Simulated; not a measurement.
System: Cl₂O, space group Fm-3m (No. 225) (one of a set of cubic test structures, which need not be the stable phase).

Calculation (development build): equation of state of a cubic crystal from periodic Kohn-Sham density functional theory without spin, third-order Birch-Murnaghan fit to the free energies; pressure corrected for the finite basis. Level: PBE.

```tsv
setting	value
structure type	antifluorite
atoms in cell	3
space group number	225
lattice centring	face-centred primitive
k mesh	11×11×11
occupation method	Fermi–Dirac
occupation width	0.06123 eV
wave cutoff	700 eV
datasets	hard PAW
density tolerance	1e-09 eV
bands	14
density cutoff ratio	4
search for lower states	default
```

Predict the energy above the lowest point against volume. The volume takes the values 17.09, 17.46, 17.82, 18.18, 18.55, 18.91, 19.28 Å³/atom.

A third-order Birch–Murnaghan fit gives V0 = 18.18 Å³/atom, B0 = 41.5 GPa and B′ = 4.8. The energy above the lowest point is 9.57 meV/atom at volume 17.09 Å³/atom and 7.56 meV/atom at 19.28 Å³/atom; the lowest computed point is at volume 18.18 Å³/atom (0.00 meV/atom), in a single well.

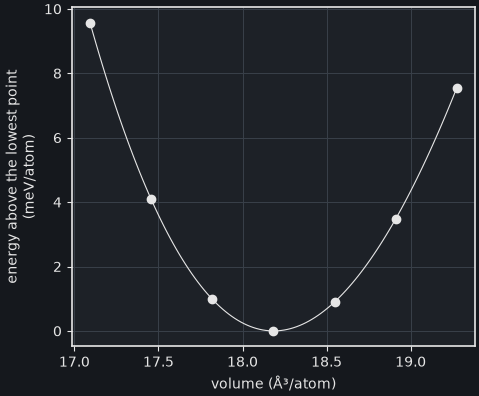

Limits of the calculation: cubic model structure, not the ambient form; modest k-mesh, values are not fully converged in k; no spin polarisation, a magnetic state may lie lower.
